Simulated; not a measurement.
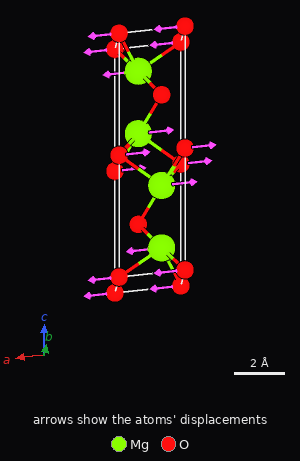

The lowest optical mode of a crystal of MgO (a generated structure), space group P6₃/mmc (No. 194), at the zone centre. The pink arrows are the displacements of the atoms (eigenvector over the root of the mass), of arbitrary overall length and sign. A ball-and-stick model of the cell of the calculation, seen from a free direction.

Method: DFT PBE, scalar-relativistic, plane waves, PAW. Set-up: plane-wave cutoff 420 eV; k-point mesh 12 × 12 × 4; occupations fixed; no spin polarisation.

Frequencies are those without the non-analytic (LO–TO) term.

Question: Is the structure stable against all modes at this point?

Answer: Yes: this softest mode has a real frequency, and so have all others here. That speaks for this wave vector alone: the rest of the zone isn't judged here. This is the E₂u mode (doubly degenerate; one member of the set is drawn) at 111 cm⁻¹, the lowest optical level, silent by symmetry (neither infrared- nor Raman-active). The O (2d) atoms stay at rest; atoms of one kind move against one another, with no net shift of any sublattice; the kinetic energy is shared as Mg 76 %, O 24 %.

Cost: the PBE phonon run behind this took 7.7 min on 4 threads of Arm Neoverse V1, with a peak memory of 2.4 GiB. Command: `dft run input.yaml --threads 4 --pin off --max-ram 8192MiB --backend cpu --events-out ev --progress --plain --runs-dir out`. The host was shared, and the program was a development build.
